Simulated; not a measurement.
## Electronic structure of ZnSnN2 in real space

```yaml
crystal:
  lattice:
    - [3.16737, 0.00000, 0.00000]
    - [-1.58369, 2.74303, 0.00000]
    - [0.00000, 0.00000, 15.44945]
  atoms:
    - { symbol: Zn, position: [0.00000, 0.00000, 0.00000] }
    - { symbol: Zn, position: [0.66667, 0.33333, 0.33333] }
    - { symbol: Zn, position: [0.33333, 0.66667, 0.66667] }
    - { symbol: Sn, position: [0.33333, 0.66667, 0.16667] }
    - { symbol: Sn, position: [0.00000, 0.00000, 0.50000] }
    - { symbol: Sn, position: [0.66667, 0.33333, 0.83333] }
    - { symbol: N, position: [0.00000, 0.00000, 0.24647] }
    - { symbol: N, position: [0.66667, 0.33333, 0.57980] }
    - { symbol: N, position: [0.33333, 0.66667, 0.91314] }
    - { symbol: N, position: [0.66667, 0.33333, 0.08686] }
    - { symbol: N, position: [0.33333, 0.66667, 0.42020] }
    - { symbol: N, position: [0.00000, 0.00000, 0.75353] }
```

Space group R-3m; started from the II-IV-N2 ordering on rocksalt lattice prototype, which need not be the ambient phase.

Theory: DFT, HSE06, plane waves, PAW.

The density is the valence pseudo-density of a PAW calculation; it isn't the true density close to the nuclei.

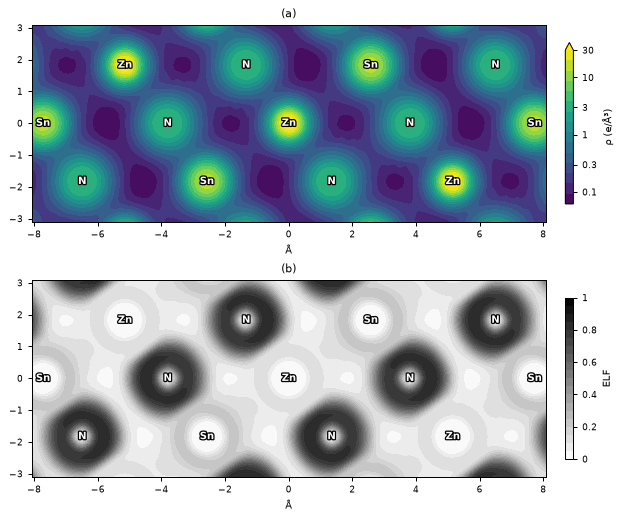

Figure 1. (a) valence electron density; (b) ELF on the (110) plane of the conventional cell.

**What do the fields say about this system?**

The section cuts through Zn, Sn and N sites. Sn–N (2.21 Å): ρ at the midpoint is about 0.56 e/Å³; the ELF peaks at about 0.85 in the valence shell of N, 0.7 Å from its nucleus, and is about 0.30 at the midpoint. Zn–N (2.27 Å): the density is about 0.35 e/Å³ at the midpoint; the ELF peaks at about 0.85 in the valence shell of N, 0.7 Å from its nucleus, and drops to about 0.10 between the two atoms (no localised pair shows between them). Between the atoms the lowest density in this plane is 0.06 e/Å³.

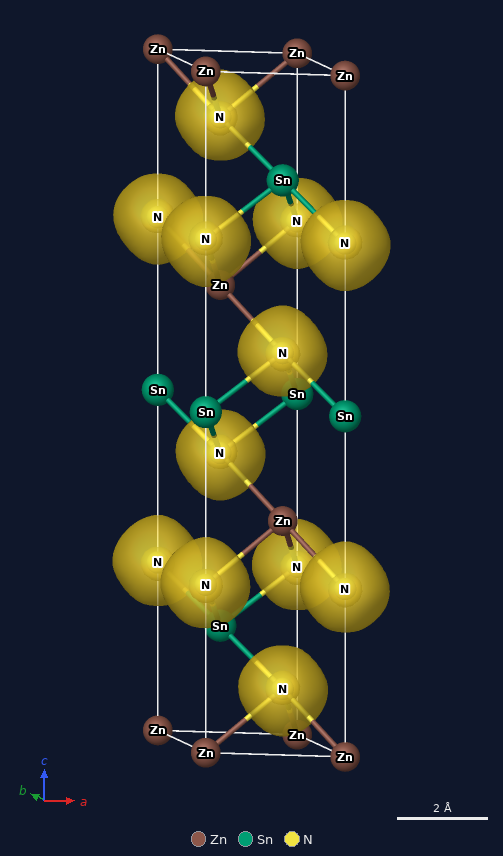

Figure 2. Isosurface of the ELF at 0.6 (yellow), seen slightly off an axis. Core shells and regions of very low density are left out. Sticks mark near contacts.

**Describe the localisation domains.**

At this value the surface marks out six regions wrapped around N (the valence shell of each), counted in one cell of 12 atoms. Any copies at cell faces, edges or corners count once.

**Does the calculation make it a metal, or give it a gap?**

It is gapped, with a Kohn–Sham gap of 1.9 eV at the computed k-points (the band edges may lie off the mesh, which would make the gap smaller).

The HSE06 single point behind this (4 atoms in its input) needed 9.5 min of wall time on 2 threads (processor not recorded). Command: `dft run input.yaml --threads 2 --pin off --max-ram 2211MiB --backend cpu --events-out ev --progress --plain --runs-dir out`. The program was a development build.
